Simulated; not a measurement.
## MoTe2: band-structure calculation (part 2 of 2)

Continued. System: MoTe2 (12 atoms in the cell). Method: DFT PBE+D3(BJ), scalar-relativistic, plane waves, PAW, no spin polarisation; cutoff 420 eV, 10×6×4 k-mesh, Gaussian smearing of 0.1 eV.

Geometry of the input (Å; fractional positions):
```
3.4700  0.0000  0.0000
0.0000  6.3316  0.0000
0.0000  0.0000  13.2756
Mo 0.0000  0.6046  0.4987
Mo 0.5000  0.3954  0.9987
Mo 0.0000  0.0331  0.0134
Mo 0.5000  0.9669  0.5134
Te 0.0000  0.8602  0.6612
Te 0.5000  0.1398  0.1612
Te 0.0000  0.6427  0.1127
Te 0.5000  0.3573  0.6127
Te 0.0000  0.2928  0.8510
Te 0.5000  0.7072  0.3510
Te 0.0000  0.2145  0.3989
Te 0.5000  0.7855  0.8989
```

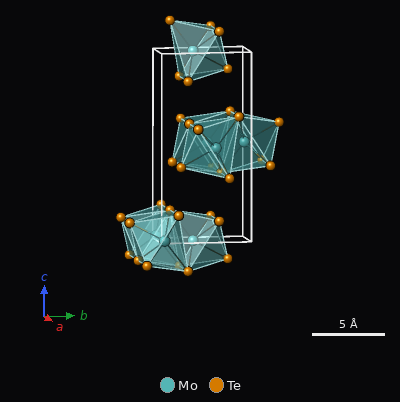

Fig. 1: The structure (polyhedral view of the cell of the calculation, seen slightly off an axis; polyhedra are completed across the faces of the cell).

Log, continued:
```
  k-point 0: bands = ["-47.8245", "-47.8245", "-47.7638", "-47.7638", "-23.8444", "-23.8438", "-23.8328", "-23.8321", "-23.8268", "-23.8259", "-23.8166", "-23.8160", "-23.8065", "-23.8060", "-23.7929", "-23.7906", "-23.7869", "-23.7867", "-23.7770", "-23.7769", "-23.7751", "-23.7743", "-23.7734", "-23.7718", "-23.7630", "-23.7629", "-23.7610", "-23.7607", "-23.7587", "-23.7577", "-23.7481", "-23.7471", "-23.7325", "-23.7324", "-23.7197", "-23.7196", "-23.6976", "-23.6973", "-23.6886", "-23.6885", "-23.6826", "-23.6823", "-23.6765", "-23.6765", "-22.0812", "-22.0812", "-21.9822", "-21.9821", "-21.9697", "-21.9697", "-21.8162", "-21.8162", "-21.8120", "-21.8118", "-21.6568", "-21.6568", "-0.1546", "0.3347", "0.7404", "1.5300", "1.7336", "1.9681", "2.0464", "2.3596", "7.1138", "7.2467", "7.5849", "7.9515", "8.5139", "8.8270", "8.9257", "9.0914", "9.5068", "10.5744", "10.6074", "10.6695", "10.7126", "10.7281", "11.0601", "11.1408", "11.2723", "11.4325", "11.8132", "11.9763", "12.2421", "12.4201", "12.6066", "12.7975", "12.8982", "13.0310", "13.3649", "13.6531", "13.7010", "13.9283", "14.0707", "14.2105", "14.3523", "15.0814", "15.1559", "15.2064", "15.4956", "16.0230", "16.0347", "16.2108", "16.2368", "16.4952", "16.6643", "16.9377", "17.7562", "17.8505", "18.3396", "18.6712", "19.0224", "19.3983", "19.4538", "20.1255", "20.6156", "20.7853", "20.8759", "21.2870", "21.3825", "21.4986"]
  k-point 1: bands = ["-47.8245", "-47.8245", "-47.7638", "-47.7638", "-23.8443", "-23.8439", "-23.8327", "-23.8322", "-23.8267", "-23.8260", "-23.8165", "-23.8161", "-23.8064", "-23.8061", "-23.7926", "-23.7910", "-23.7868", "-23.7867", "-23.7770", "-23.7769", "-23.7749", "-23.7743", "-23.7732", "-23.7720", "-23.7630", "-23.7629", "-23.7609", "-23.7607", "-23.7585", "-23.7578", "-23.7479", "-23.7473", "-23.7324", "-23.7324", "-23.7197", "-23.7196", "-23.6976", "-23.6974", "-23.6885", "-23.6885", "-23.6826", "-23.6824", "-23.6765", "-23.6765", "-22.0812", "-22.0812", "-21.9822", "-21.9821", "-21.9697", "-21.9697", "-21.8162", "-21.8162", "-21.8120", "-21.8119", "-21.6568", "-21.6568", "-0.1120", "0.1967", "0.9220", "1.4560", "1.7371", "1.8322", "2.1793", "2.3430", "7.1672", "7.3768", "7.4752", "8.0406", "8.3400", "8.4303", "9.0142", "9.3305", "9.6939", "10.5932", "10.6769", "10.6933", "10.7116", "10.7155", "10.7261", "11.2881", "11.3348", "11.3773", "11.8137", "11.9190", "12.2854", "12.4599", "12.5906", "12.5950", "13.0603", "13.1516", "13.2944", "13.6258", "13.7167", "13.8573", "14.0934", "14.1924", "14.4935", "15.0898", "15.1235", "15.1892", "15.4210", "15.6711", "16.1483", "16.3217", "16.4473", "16.5055", "16.6032", "16.8128", "17.9399", "17.9642", "18.3773", "18.5910", "19.0265", "19.0539", "19.5392", "20.2543", "20.4512", "20.5094", "20.8637", "21.3610", "21.4949", "21.7411"]
  k-point 2: bands = ["-47.8245", "-47.8245", "-47.7638", "-47.7638", "-23.8441", "-23.8441", "-23.8324", "-23.8324", "-23.8263", "-23.8263", "-23.8163", "-23.8163", "-23.8063", "-23.8063", "-23.7918", "-23.7918", "-23.7868", "-23.7868", "-23.7769", "-23.7769", "-23.7745", "-23.7745", "-23.7727", "-23.7727", "-23.7630", "-23.7630", "-23.7608", "-23.7608", "-23.7582", "-23.7582", "-23.7476", "-23.7476", "-23.7324", "-23.7324", "-23.7197", "-23.7197", "-23.6975", "-23.6975", "-23.6885", "-23.6885", "-23.6825", "-23.6825", "-23.6765", "-23.6765", "-22.0812", "-22.0812", "-21.9822", "-21.9822", "-21.9697", "-21.9697", "-21.8162", "-21.8162", "-21.8119", "-21.8119", "-21.6568", "-21.6568", "0.0115", "0.0115", "1.2201", "1.2201", "1.7563", "1.7563", "2.2874", "2.2874", "7.3008", "7.3008", "7.7463", "7.7463", "8.2704", "8.2704", "9.1857", "9.1857", "10.2336", "10.2336", "10.6414", "10.6414", "10.6953", "10.6953", "11.0044", "11.0044", "11.4326", "11.4326", "11.8351", "11.8351", "12.4062", "12.4062", "12.5376", "12.5376", "13.1568", "13.1568", "13.4497", "13.4497", "13.7724", "13.7724", "14.1453", "14.1453", "14.7768", "14.7768", "15.2864", "15.2864", "15.3309", "15.3309", "16.4126", "16.4126", "16.5175", "16.5175", "16.5475", "16.5475", "18.1695", "18.1695", "18.4142", "18.4142", "18.9014", "18.9014", "19.8041", "19.8041", "20.4022", "20.4022", "21.1827", "21.1827", "21.9313", "21.9313"]
  k-point 71: bands = ["-47.7906", "-47.7906", "-47.7864", "-47.7864", "-23.8466", "-23.8466", "-23.8310", "-23.8310", "-23.8159", "-23.8159", "-23.8153", "-23.8153", "-23.8015", "-23.8015", "-23.7976", "-23.7976", "-23.7871", "-23.7871", "-23.7792", "-23.7792", "-23.7749", "-23.7749", "-23.7701", "-23.7701", "-23.7596", "-23.7596", "-23.7555", "-23.7555", "-23.7487", "-23.7487", "-23.7410", "-23.7410", "-23.7346", "-23.7346", "-23.7307", "-23.7307", "-23.6941", "-23.6941", "-23.6891", "-23.6891", "-23.6807", "-23.6807", "-23.6761", "-23.6761", "-22.1163", "-22.1163", "-22.1071", "-22.1071", "-21.8951", "-21.8951", "-21.8897", "-21.8897", "-21.7156", "-21.7156", "-21.7151", "-21.7151", "2.0813", "2.0813", "2.2001", "2.2001", "2.4517", "2.4517", "2.4950", "2.4950", "7.1676", "7.1676", "7.2245", "7.2245", "8.1477", "8.1477", "8.2564", "8.2564", "9.5031", "9.5031", "9.7275", "9.7275", "10.4900", "10.4900", "10.5329", "10.5329", "10.8856", "10.8856", "10.9602", "10.9602", "11.2735", "11.2735", "11.4138", "11.4138", "12.1410", "12.1410", "12.2342", "12.2342", "14.2126", "14.2126", "14.3120", "14.3120", "14.8541", "14.8541", "14.9548", "14.9548", "15.3482", "15.3482", "15.5424", "15.5424", "16.4650", "16.4650", "16.6539", "16.6539", "17.8360", "17.8360", "17.9373", "17.9373", "18.3744", "18.3744", "18.6265", "18.6265", "19.1985", "19.1985", "19.8841", "19.8841", "20.2735", "20.2735"]
--- Löwdin populations: 12 sites ---
  site symbol       q [e]
     0     Mo     14.0378
     1     Mo     14.0378
     2     Mo     14.0366
     3     Mo     14.0366
     4     Te     15.8547
     5     Te     15.8547
     6     Te     15.9107
     7     Te     15.9107
     8     Te     15.8619
     9     Te     15.8619
    10     Te     15.9144
    11     Te     15.9144
  spilling = 0.004173 (of n_electrons = 184.000000)
```

File populations.tsv:
```
# site	symbol	l	j	q
# orbitals = lowdin
# n_electrons = 184.000000
# spilling = 0.004173
0	Mo	0_4S	-	1.969844
0	Mo	0_5S	-	0.580573
0	Mo	1_4P	-	5.994372
0	Mo	2_4D	-	5.493054
1	Mo	0_4S	-	1.969844
1	Mo	0_5S	-	0.580573
1	Mo	1_4P	-	5.994372
1	Mo	2_4D	-	5.493054
2	Mo	0_4S	-	1.970208
2	Mo	0_5S	-	0.580829
2	Mo	1_4P	-	5.994468
2	Mo	2_4D	-	5.491066
3	Mo	0_4S	-	1.970208
3	Mo	0_5S	-	0.580829
3	Mo	1_4P	-	5.994468
3	Mo	2_4D	-	5.491066
4	Te	0_5S	-	1.822747
4	Te	1_5P	-	4.034265
4	Te	2_4D	-	9.997661
5	Te	0_5S	-	1.822747
5	Te	1_5P	-	4.034265
5	Te	2_4D	-	9.997661
6	Te	0_5S	-	1.817092
6	Te	1_5P	-	4.095350
6	Te	2_4D	-	9.998231
7	Te	0_5S	-	1.817092
7	Te	1_5P	-	4.095350
7	Te	2_4D	-	9.998231
8	Te	0_5S	-	1.818746
8	Te	1_5P	-	4.045549
8	Te	2_4D	-	9.997629
9	Te	0_5S	-	1.818746
9	Te	1_5P	-	4.045549
9	Te	2_4D	-	9.997629
10	Te	0_5S	-	1.817858
10	Te	1_5P	-	4.098311
10	Te	2_4D	-	9.998244
11	Te	0_5S	-	1.817858
11	Te	1_5P	-	4.098311
11	Te	2_4D	-	9.998244
```

Key numbers:

```tsv
quantity	value
outcome	converged
space group (tolerance 0.01 Å)	Pmn2₁ (31)
electrons treated	184
free energy	−75673.0390 eV
Fermi energy	13.312 eV
gap on the k-point mesh	none (metallic)
pressure	0.00 GPa
largest force (length of the vector)	0.004 eV/Å
hardware	8 threads of Arm Neoverse N1, 98 GiB of memory available, shared host
wall time	6.3 min (CPU time 50 min)
peak memory	4.6 GiB
```
